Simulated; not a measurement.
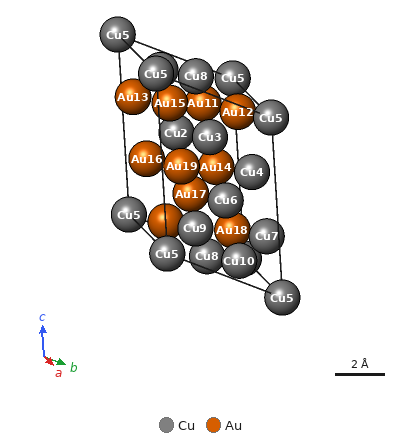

**Figure 1.** The structure as given in the input (spheres-only view of the cell of the calculation, seen slightly off an axis; atoms are numbered from 1 in the order of the input). An atom can appear more than once, as a periodic image.

**CuAu: density-of-states calculation (part 1 of 2)**

CuAu (P1, 20 atoms in the cell), computed with DFT r2SCAN, scalar-relativistic, plane waves, PAW, no spin polarisation.

The structure was built on a prototype by a generator; it need not be a known phase. It belongs to a series of runs on one base structure; here: elements placed on the fcc lattice at random, relaxed. Figures and captions count atoms from 1; the log counts them from 0 in places.

Input:
```yaml
crystal:
  lattice:
    - [-5.919889, 3.68495, 2.135703]
    - [5.972472, 3.698123, -2.004299]
    - [-1.948932, -3.803235, -6.097445]
  atoms:
    - { symbol: Cu, position: [0.0529692593, 0.3414441868, 0.8983294917] }
    - { symbol: Cu, position: [0.2096330933, 0.3993357454, 0.5991183264] }
    - { symbol: Cu, position: [0.6436465229, 0.5554665, 0.7058118898] }
    - { symbol: Cu, position: [0.6934929579, 0.895340476, 0.6055902288] }
    - { symbol: Cu, position: [0.9991143036, 0.9974050233, 0.9997398566] }
    - { symbol: Cu, position: [0.7963634242, 0.6117814615, 0.4009523244] }
    - { symbol: Cu, position: [0.8463166262, 0.9412865052, 0.2930687713] }
    - { symbol: Cu, position: [0.508114601, 0.5075974195, 0.0030367083] }
    - { symbol: Cu, position: [0.9037213787, 0.2925374967, 0.1907507225] }
    - { symbol: Cu, position: [0.9358120733, 0.6544198409, 0.106882157] }
    - { symbol: Au, position: [0.0758351092, 0.6961625581, 0.8056784259] }
    - { symbol: Au, position: [0.5656121144, 0.8429210401, 0.9008303676] }
    - { symbol: Au, position: [0.1283981793, 0.0584996769, 0.6967987651] }
    - { symbol: Au, position: [0.2253265073, 0.7281611892, 0.4930081769] }
    - { symbol: Au, position: [0.6256951484, 0.2240375759, 0.8100555655] }
    - { symbol: Au, position: [0.2882317362, 0.0940932786, 0.3959621796] }
    - { symbol: Au, position: [0.3496763195, 0.4482101895, 0.3021842414] }
    - { symbol: Au, position: [0.3934581144, 0.7851753619, 0.1921164393] }
    - { symbol: Au, position: [0.7745370289, 0.2446481513, 0.4967577969] }
    - { symbol: Au, position: [0.468469432, 0.1722581023, 0.1048187911] }
basis:
  ecutwfc: 500
kpoints:
  mp_grid: { grid: [4, 5, 5] }
hamiltonian:
  xc: r2scan
scf:
  occupations: { method: gaussian, width: 0.1 }
  n_extra_bands: 10
output:
  forces: true
  stress: true
  eigenvalues: true
  populations: true
  dos:
    method: { smearing: { sigma: 0.1, scheme: gaussian } }
    projected: true
    de: 0.02
```

Command:
```bash
dft run input.yaml --threads 4 --pin off --max-ram 9216MiB --backend cpu --events-out ev --progress --plain --runs-dir out
```

Log:
```
scf.n_extra_bands = 10 over 190 filled bands (N_el = 380.0): the run solves 200 bands
Engine: dft, aarch64-unknown-linux-gnu
Pseudopotentials: kind: paw
Pseudopotential: Cu, paw, valence charge 19, recommended cutoff 500 eV (meta_gga), Cu.paw
Pseudopotential: Au, paw, valence charge 19, recommended cutoff 500 eV (meta_gga), Au.paw
Functional definition: r2SCAN
  parameter k0 = 0.174
  parameter k1 = 0.065
  parameter a1 = 4.9479
  exchange = r2scan_x(k0 = k0, k1 = k1, a1 = a1)
  correlation = r2scan_c
Crystal: 20 atoms, lattice volume = 294.084 Å³
Basis set: ecut = 500 eV, 7471 PW (Γ), exchange–correlation on 216×216×240 points (64 copies of the dense FFT grid, shifted against one another)
Bands: 200, of which v1, the nominal top of the filled ones, is band 190 counted from 1 (189 counted from 0)
Symmetry: 1 space group operations
Space group: P1 (ITA 1), of the structure as read, at distance tolerance 6.7e-5 Å
k-points: 51 of 100 (time reversal used)
Non-local potential: Cu, projectors of the file, l = 0: 3, l = 1: 2, l = 2: 3, l = 3: 1
Non-local potential: Au, projectors of the file, l = 0: 3, l = 1: 2, l = 2: 2, l = 3: 1
PAW form: soft (Blöchl's): semilocal exchange-correlation on the pseudo side does not see the compensation charge
PAW frozen core: Cu, regenerated for the run's functional (the file was generated under x = pbe(κ = 0.804, μ = 0.2195149727645171), c = pbe(β = 0.06672455060314922))
PAW frozen core: Au, regenerated for the run's functional (the file was generated under x = pbe(κ = 0.804, μ = 0.2195149727645171), c = pbe(β = 0.06672455060314922))
PAW one-centre angular grid: Cu, 590 points (default); XC on 160 Gauss nodes
PAW one-centre angular grid: Au, 590 points (default); XC on 160 Gauss nodes
Initial density: superposition of atomic densities (neutral atoms: chi_scale 0, normalization atom), corrected by the library's trained network
Initial wavefunctions: pseudopotential atomic-orbital guess
Functional: x = r2scan, c = r2scan; τ floored in thin density (d = 2e-4 eV/Å³)
SCF iter   1: F=—  HF=-197947.764172 eV  |F-HF|=—  |Δ(HF+E_count)|=         —  Δρ=3.09e-2  dr2=1.72e0  dr2_τ=6.45e-2  ethr=1.77e-3  ⟨swp⟩=4.0  Hψ=30775  notcnv=0
preconditioner: auto → Kerker (q_TF=auto, 2.847 Å⁻¹)  [metal: Δε(μ)=0.007 eV  Ē_g=5.946 eV  σ=0.100 eV  W_gap=0.04  n_scr=116 (ndim 8)  ℏωp=32.1 eV  f_vac=0.000  D(μ)=6.47/eV (n_scr^D=42)]
SCF iter   2: F=—  HF=-197947.624819 eV  |F-HF|=—  |Δ(HF+E_count)|=   1.39e-1  Δρ=1.40e-2  dr2=3.85e-1  dr2_τ=2.05e-2  ethr=4.54e-4  ⟨swp⟩=2.1  Hψ=17653  notcnv=0  defer=130
SCF iter   3: F=—  HF=-197947.510911 eV  |F-HF|=—  |Δ(HF+E_count)|=   1.14e-1  Δρ=9.19e-3  dr2=1.77e-1  dr2_τ=5.42e-3  ethr=1.01e-4  ⟨swp⟩=2.0  Hψ=20140  notcnv=0  defer=130
SCF iter   4: F=—  HF=-197947.488009 eV  |F-HF|=—  |Δ(HF+E_count)|=   2.29e-2  Δρ=3.05e-3  dr2=2.46e-2  dr2_τ=5.67e-4  ethr=4.65e-5  ⟨swp⟩=1.0  Hψ=12955  notcnv=0  defer=129
SCF iter   5: F=—  HF=-197947.487191 eV  |F-HF|=—  |Δ(HF+E_count)|=   8.18e-4  Δρ=1.12e-3  dr2=3.01e-3  dr2_τ=7.14e-5  ethr=6.48e-6  ⟨swp⟩=2.0  Hψ=14177  notcnv=0  defer=129
SCF iter   6: F=—  HF=-197947.489486 eV  |F-HF|=—  |Δ(HF+E_count)|=   2.30e-3  Δρ=1.82e-3  dr2=6.58e-3  dr2_τ=4.79e-5  ethr=7.92e-7  ⟨swp⟩=2.0  Hψ=19779  notcnv=0  defer=129  recentre
SCF iter   7: F=—  HF=-197947.488584 eV  |F-HF|=—  |Δ(HF+E_count)|=   9.02e-4  Δρ=2.60e-4  dr2=2.21e-4  dr2_τ=5.04e-6  ethr=7.92e-7  ⟨swp⟩=2.0  Hψ=19675  notcnv=0  defer=129
SCF iter   8: F=—  HF=-197947.488743 eV  |F-HF|=—  |Δ(HF+E_count)|=   1.59e-4  Δρ=2.16e-4  dr2=1.10e-4  dr2_τ=1.09e-6  ethr=5.82e-8  ⟨swp⟩=2.0  Hψ=15695  notcnv=0  defer=129
SCF iter   9: F=—  HF=-197947.488777 eV  |F-HF|=—  |Δ(HF+E_count)|=   3.34e-5  Δρ=2.78e-4  dr2=1.58e-4  dr2_τ=9.50e-7  ethr=2.90e-8  ⟨swp⟩=2.0  Hψ=19523  notcnv=0  defer=129
SCF iter  10: F=—  HF=-197947.488744 eV  |F-HF|=—  |Δ(HF+E_count)|=   3.24e-5  Δρ=4.81e-5  dr2=7.22e-6  dr2_τ=1.78e-7  ethr=2.90e-8  ⟨swp⟩=2.0  Hψ=13166  notcnv=0  defer=129
SCF iter  11: F=—  HF=-197947.489096 eV  |F-HF|=—  |Δ(HF+E_count)|=   3.51e-4  Δρ=2.12e-5  dr2=1.26e-6  dr2_τ=3.56e-8  ethr=1.90e-9  ⟨swp⟩=2.0  Hψ=15695  notcnv=0  defer=129
SCF iter  12: F=—  HF=-197947.489096 eV  |F-HF|=—  |Δ(HF+E_count)|=   1.92e-7  Δρ=2.45e-5  dr2=1.22e-6  dr2_τ=1.11e-8  ethr=3.32e-10  ⟨swp⟩=2.0  Hψ=19779  notcnv=0  defer=129
SCF iter  13: F=-197947.489096 eV  HF=-197947.489096 eV  |F-HF|=4.37e-9  |Δ(HF+E_count)|=   1.95e-7  Δρ=4.85e-6  dr2=7.04e-8  dr2_τ=2.74e-9  ethr=2.63e-11  ⟨swp⟩=6.1  Hψ=43179  notcnv=0
SCF 1 converged in 13 iterations: F = -197947.489096 eV  dr2 = 7.04e-8
  greatest PAW one-centre occupation: 1.003 electrons in one spin orbital (limit 2), on the Au atom at site 11 (counted from 0), in its partial waves of l = 0
```

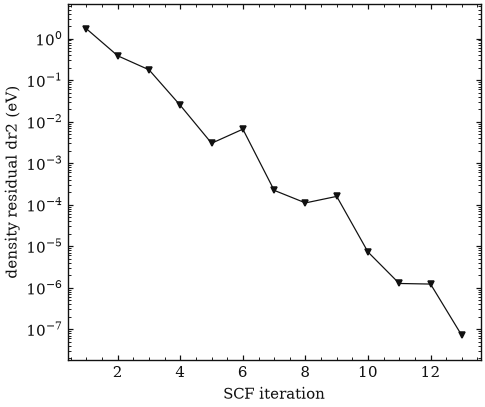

**Figure 2.** Convergence of the self-consistent field: density residual dr2 against the SCF iteration. The residual comes down, with one marked jump up, by a factor of about 2, at step 6.

```
SCF converged after 13 iterations
Free energy (F): -197947.489096 eV
Harris-Foulkes:  -197947.489096 eV  (|F-HF|=4.37e-9)
Internal energy: -197947.453939 eV  (E = F + TS)
E sigma→0 (E₀):  -197947.471517 eV
Entropy (-TS):   -0.035156 eV (-1.758 meV/atom)
Fermi energy:    18.549795 eV
--- Per-component energies (eV) ---
  E_band       = -6117.566474
  E_kinetic    = 9051.760476
  E_local      = -60089.054349  (includes V_loc(G=0)·N_el)
  E_nonlocal   = 4756.358802
  E_hartree    = 26460.580857
  E_xc         = -3015.161679
  E_vxc        = -4307.372954  (∫ρ·V_xc dr)
  E_paw        = -114136.851667  (= ΣΔE_a)
  E_vpaw       = -8748.231254  (= ΣTr[D̂ρ^β])
  E_aug_tail   = 0.008665  (compensation charges beyond the density's cutoff)
  E_vtau       = 297.769671  (kinetic-family band-sum trace: ∫τ·v_τ [+ j·A + Jᵃ·Aᵃ] dr)
  E_ewald      = -60970.320728
  E_core_change = -4.774317  (= ΣΔE_core)
  E_smearing   = -0.035156  (= −TS)
  E_closure    = -0.000000  (closes the sum)
  Σ components = -197947.489096   (vs F -197947.489096, Δ=0.00e0)
--- Forces (eV/Å), atoms counted from 1 ---
  atom   1  Cu    -0.02735990    -0.02310647    -0.01901046
  atom   2  Cu    -0.04989597     0.02432520    -0.02289294
  atom   3  Cu     0.05353863     0.00806710     0.01206715
  atom   4  Cu    -0.00404972    -0.00927422    -0.00240736
  atom   5  Cu     0.00213845     0.02027353     0.00401864
  atom   6  Cu     0.03133962     0.01861834     0.00807748
  atom   7  Cu    -0.00295055    -0.00005929     0.01417271
  atom   8  Cu     0.01026426    -0.01614314     0.03123154
  atom   9  Cu    -0.02626043    -0.02744223     0.01562930
  atom  10  Cu     0.00669879     0.00030613    -0.04099761
  atom  11  Au    -0.01122694    -0.05079832    -0.09818428
  atom  12  Au     0.00316678     0.01713326     0.03176628
  atom  13  Au     0.00792910    -0.01621650    -0.08310795
  atom  14  Au    -0.03057429    -0.06152757    -0.00716174
  atom  15  Au     0.02516686     0.06474022     0.05310218
  atom  16  Au     0.00723547    -0.02565040    -0.01741888
  atom  17  Au    -0.02584750     0.00334643    -0.00213016
  atom  18  Au     0.02842429     0.00290191     0.02795146
  atom  19  Au    -0.01540765     0.01802347     0.09085728
  atom  20  Au     0.01763639     0.05246761     0.00446203
  max |Σ_I F_I| component: 3.43e-5 eV/Å
--- Stress (GPa, compression-positive) ---
       -0.172702      -0.030050      -0.587691
       -0.030050       1.869866      -1.068526
       -0.587691      -1.068526      -0.643601
  P = ⅓ Tr σ = 0.3512 GPa (3.512 kbar)
--- Band table (eV; the first three rows and the last of 51) ---
  k-point 0: bands = ["-97.6358", "-97.6155", "-97.6103", "-97.6102", "-97.6044", "-97.5954", "-97.5847", "-97.5832", "-97.5751", "-97.5727", "-89.4808", "-89.4344", "-89.4077", "-89.3704", "-89.3589", "-89.3532", "-89.3422", "-89.3361", "-89.3315", "-89.3155", "-53.5001", "-53.4828", "-53.4758", "-53.4687", "-53.4635", "-53.4588", "-53.4562", "-53.4554", "-53.4509", "-53.4488", "-53.4464", "-53.4446", "-53.4422", "-53.4400", "-53.4384", "-53.4349", "-53.4321", "-53.4283", "-53.4277", "-53.4243",
      "-53.4239", "-53.4209", "-53.4189", "-53.4172", "-53.4145", "-53.4111", "-53.4106", "-53.4074", "-53.4032", "-53.3988", "-40.4098", "-40.3433", "-40.3312", "-40.3117", "-40.3080", "-40.2991", "-40.2987", "-40.2911", "-40.2806", "-40.2783", "-40.2628", "-40.2586", "-40.2471", "-40.2300", "-40.2284", "-40.2186", "-40.2069", "-40.1997", "-40.1955", "-40.1911", "-40.1845", "-40.1744", "-40.1728", "-40.1667", "-40.1631", "-40.1554", "-40.1532", "-40.1212", "-40.1194", "-40.1053",
      "8.5975", "11.4096", "11.4911", "11.5133", "11.5255", "11.7312", "11.7776", "11.8153", "11.8893", "11.9371", "11.9778", "12.1249", "12.1938", "12.2874", "12.4156", "12.4873", "12.5084", "12.5855", "12.6325", "12.6561", "12.7662", "12.7884", "12.9545", "13.0115", "13.0415", "13.1437", "13.2138", "13.3541", "13.4460", "13.4978", "13.5150", "13.6302", "13.6819", "13.7224", "13.7777", "13.8103", "13.9037", "14.0061", "14.0195", "14.0540",
      "14.1333", "14.2217", "14.2679", "14.2980", "14.3141", "14.3978", "14.4993", "14.5843", "14.6664", "14.7195", "14.7317", "14.7650", "14.8325", "14.9261", "14.9630", "15.1192", "15.2079", "15.2279", "15.2521", "15.3193", "15.4019", "15.4553", "15.4691", "15.5107", "15.5934", "15.6108", "15.6712", "15.7230", "15.7513", "15.8268", "15.8823", "15.9083", "15.9758", "16.0094", "16.0532", "16.0857", "16.1523", "16.1621", "16.2122", "16.2339",
      "16.2557", "16.2739", "16.3012", "16.3238", "16.3564", "16.3873", "16.4058", "16.4210", "16.4731", "16.5115", "16.5213", "16.6059", "16.7096", "16.7250", "16.7626", "16.7885", "16.8030", "16.8157", "16.8248", "16.8834", "16.8979", "16.9384", "16.9443", "16.9943", "17.0314", "17.3435", "17.4443", "17.5164", "17.5244", "17.6165", "17.6511", "17.6956", "17.7670", "19.8938", "20.1080", "20.4084", "20.7620", "21.0076", "24.1382", "24.3398"]
```

Run time: the r2SCAN single point behind this (20 atoms in its input) took 6.4 min on 4 threads of Arm Neoverse V2, with a peak memory of 4.2 GiB. The host was shared with other jobs. The program was a development build.
